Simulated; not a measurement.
System: Ag, space group P6/mmm (No. 191).

Structure:
```xyz
3
Lattice="4.6760 0.0000 0.0000 -2.3380 4.0495 0.0000 0.0000 0.0000 2.7980" Properties=species:S:1:pos:R:3 pbc="T T T"
Ag   -2.3380    4.0495    0.0000
Ag    0.0000    2.6997    1.3990
Ag    2.3380    1.3498    1.3990
```

Computed with an electronic-structure code: plane-wave DFT, scalar-relativistic PAW made under PBE with cores redone for the functional, no dispersion; the given relaxed cell is scaled uniformly, energy at zero smearing counts from the unscaled cell, pressure at the given Fermi-Dirac smearing is positive in compression. Level: r2SCAN, no spin polarisation.

| setting | value |
| --- | --- |
| wave cutoff | 500 eV |
| smearing width | 0.1 eV |
| k mesh | 9×9×13 |

V(given) is 17.66 Å³/atom.

Describe the result: the energy change per atom and pressure against V/V(given). The V/V(given) takes the values 0.88, 0.92, 0.96, 1.00, 1.04, 1.08, 1.12.

A third-order Birch–Murnaghan fit gives V0 = 17.66 Å³/atom, B0 = 98.1 GPa and B′ = 5.7. The energy change per atom is 104 meV at V/V(given) 0.88 and 60 meV at 1.12; the lowest computed point is at V/V(given) 1.00 (0 meV), and no other minimum shows. The pressure falls from 18.08 GPa at V/V(given) 0.88 to −8.04 GPa at 1.12, and changes sign near 1.00.

```json
{"V/V(given)": "0.88", "energy change per atom (meV)": "104", "pressure (GPa)": "18.08"}
{"V/V(given)": "0.92", "energy change per atom (meV)": "42", "pressure (GPa)": "10.41"}
{"V/V(given)": "0.96", "energy change per atom (meV)": "10", "pressure (GPa)": "4.54"}
{"V/V(given)": "1.00", "energy change per atom (meV)": "0", "pressure (GPa)": "0.04"}
{"V/V(given)": "1.04", "energy change per atom (meV)": "8", "pressure (GPa)": "-3.41"}
{"V/V(given)": "1.08", "energy change per atom (meV)": "29", "pressure (GPa)": "-6.04"}
{"V/V(given)": "1.12", "energy change per atom (meV)": "60", "pressure (GPa)": "-8.04"}
```

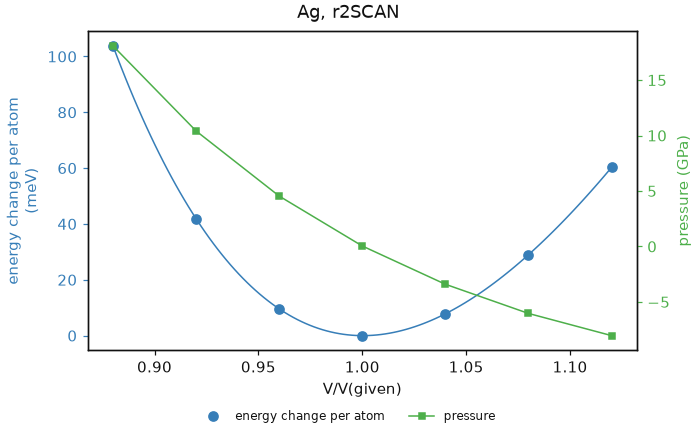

Timing: 7 timed runs behind this (r2SCAN equation of state; inputs of 3 atoms) took 18 to 30 s of wall time each (median 22 s), on one thread of Intel Xeon Platinum 8259CL (Skylake/Cascade Lake). Launch command: `dft run input.yaml --threads 1 --pin off --max-ram 3584MiB --backend cpu --events-out ev --progress --plain --runs-dir out`. The hosts were shared, so the times are rough. The program was a development build.
